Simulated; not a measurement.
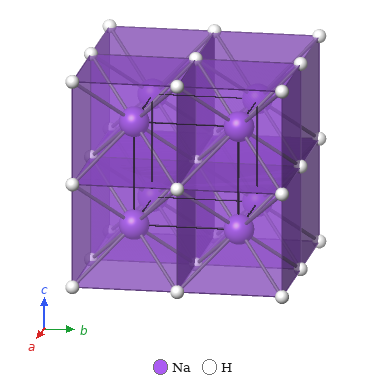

Shown here is a polyhedral view of the crystal, taken slightly off an axis. The outline marks the conventional unit cell. Some neighbours outside the box are added.

NaH, caesium chloride (CsCl, B2) type, space group Pm-3m (No. 221), a = 2.932 Å, b = 2.932 Å, c = 2.932 Å, α = 90.00°, β = 90.00°, γ = 90.00°. The cell started as a structure type filled with these elements by a generator (whether the compound takes this form wasn't checked). Earlier steps of the study may have refined or changed the cell and positions. It was run through an electronic-structure code as a DFT input.

This one geometry was computed with an electronic-structure code (DFT, plane waves, PAW) at six levels of theory: PBE, dielectric-dependent PBE0 (fraction 1/eps_inf of PBE), LDA, HSE06, LC-wPBE and r2SCAN. It was relaxed beforehand with r2SCAN.

**Which level gives the highest pressure at this volume, and what does that say about its equilibrium volume?**

Highest: PBE (0.8 GPa), which points to the largest equilibrium volume. Lowest, with the smallest volume: LDA (-1.5 GPa). Levels within 0.5 GPa of each other can't be told apart.

**How does the band gap change with the level of theory?**

LDA: a gap of 0.58 eV, indirect; PBE: a gap of 1.03 eV, indirect; r2SCAN: a gap of 1.60 eV, indirect; HSE06: a gap of 1.88 eV, indirect; dielectric-dependent PBE0 (fraction 1/eps_inf of PBE): a gap of 2.91 eV, indirect; LC-wPBE: a gap of 6.57 eV, indirect.

**Collect the results in a table.**

| level | cutoff (eV) | k-mesh of the run's cell | gap (eV) | pressure (GPa) |
| --- | --- | --- | --- | --- |
| PBE | 420 | 8×8×8 | 1.03 | 0.8 |
| dielectric-dependent PBE0 (fraction 1/eps_inf of PBE) | 420 | 6×6×6 | 2.91 | 0.2 |
| LDA | 420 | 8×8×8 | 0.58 | -1.5 |
| HSE06 | 420 | 6×6×6 | 1.88 | 0.3 |
| LC-wPBE | 420 | 6×6×6 | 6.57 | 0.2 |
| r2SCAN | 500 | 8×8×8 | 1.60 | 0.0 |

Gaps are taken on the k-mesh, the band path or extra points of each run.

Run times: 6 timed runs behind this (inputs of 2 atoms) needed 1.3 to 45 s of wall time each (median 12 s), on 2 threads of Intel Xeon at 2.5 GHz (Skylake/Cascade Lake). Of these: LDA single point, 1.3 s; PBE band structure, 1.4 s; r2SCAN single point, 2.4 s; LC-wPBE single point, 22 s; HSE06 single point, 36 s. Launch command: `dft run input.yaml --threads 2 --pin off --max-ram 2211MiB --backend cpu --events-out ev --progress --plain --runs-dir out`. The times give a sense of scale, and aren't a controlled comparison. The hosts were shared, and the program was a development build.
